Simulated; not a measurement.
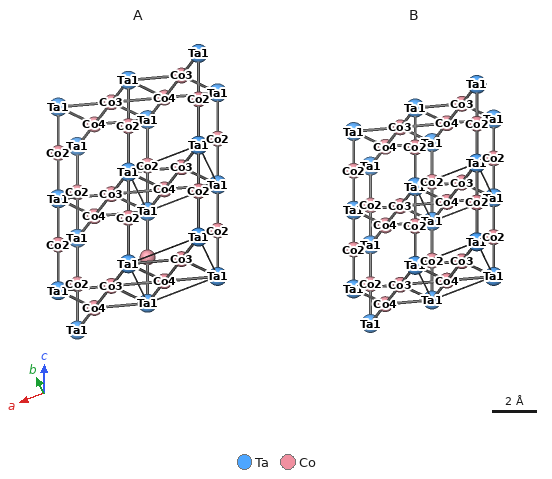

Two geometries of a crystal of TaCo$_{3}$ (built on the Li3N type) (coarse preliminary run), drawn at one scale. One is the start of a relaxation, the other its converged end. The picture is a ball-and-stick view of the cell of the calculation, repeated 2 × 1 × 2 with one cell outlined, seen from a free direction.

These are results of DFT PBE, scalar-relativistic, plane waves, PAW, not measurements. Settings: plane-wave cutoff 420 eV; k-point mesh 6 × 6 × 4; occupations gaussian; smearing width 0.1 eV; collinear spin; cell and atoms relaxed; force threshold 0.04 eV/Å; at most 70 steps.

**Which of the two is the end point?**

Structure A is the relaxed one. Case: Li3N type (P6/mmm, No. 191). The energy falls by 1315 meV per atom in 8 accepted moves (10 points after the start). All forces vanish by symmetry, so only the cell relaxes. The pressure goes from 99.43 to 0.00 GPa. The SCF was repeated twice at an unchanged geometry on a basis and grid sized afresh for the cell, which shifted the energy by 74.9 meV per atom at most. No atom moves by more than 0.005 Å relative to the cell. Cell: a = b 3.763 → 4.284 Å (+13.9 %), c 3.971 → 4.632 Å (+16.7 %). Volume +51.2 %. Among the contacts that change: Ta1–Co2 1.986 → 2.316 Å, Co3–Co4 2.172 → 2.474 Å, Ta1–Co3 2.172 → 2.474 Å. The space group stays P6/mmm (No. 191).

Limits of the set-up: the k-point mesh may be coarse for a cell with partly filled bands.

The PBE cell relaxation behind this (4 atoms in its input) took 2.2 min on one thread of Intel Xeon Platinum 8259CL (Skylake/Cascade Lake), with a peak memory of 0.49 GiB. Command: `dft run input.yaml --threads 1 --pin off --max-ram 2560MiB --backend cpu --events-out ev --progress --plain --runs-dir out`. The host was shared with other jobs. The program was a development build.
